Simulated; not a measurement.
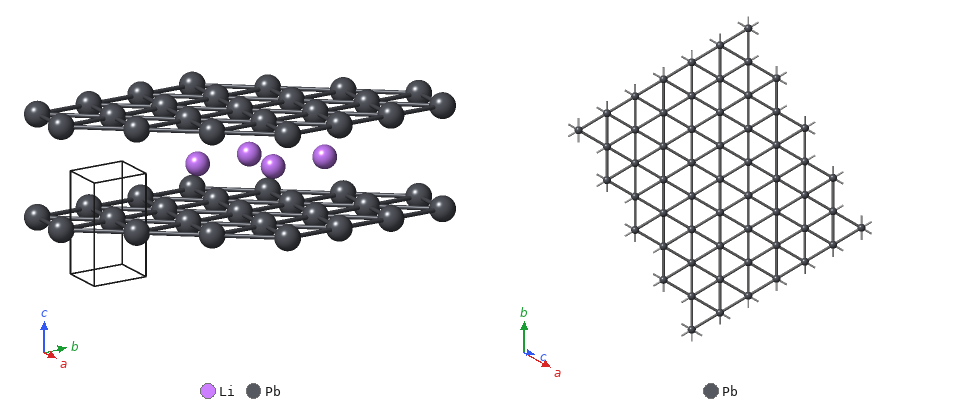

Left: the structure. Right: its underlying net. Nodes are coloured by element. One layer is drawn. Edges to nodes outside the piece are drawn as stubs.

LiPb (space group P-6m2, No. 187): coordinates from a relaxation with DFT PBE, scalar-relativistic, plane waves, PAW; the starting structure was generated, so it need not be a known form of this composition.

Bonds are taken as Pb–Pb below 3.9 Å; Li is left out of the net, as the electropositive filling of the structure; no other contact counts. Simplification: prune 0- and 1-connected atoms, fold 2-connected ones into links.

The result is a uninodal 6-connected, two-periodic (layers) net: Pb is a 6-connected node. It is the hxl net, known from the triangular lattice. The layers lie parallel to (001).

```csv
node,links,point symbol,coordination sequence
Pb,6,3^6.4^6.5^3,6 12 18 24 30 36 42 48
```

Cost: the PBE cell relaxation behind this (2 atoms in its input) took 2.3 min of wall time on one thread of Arm Neoverse V1, with a peak memory of 0.47 GiB. The host was shared with other jobs. The program was a development build.
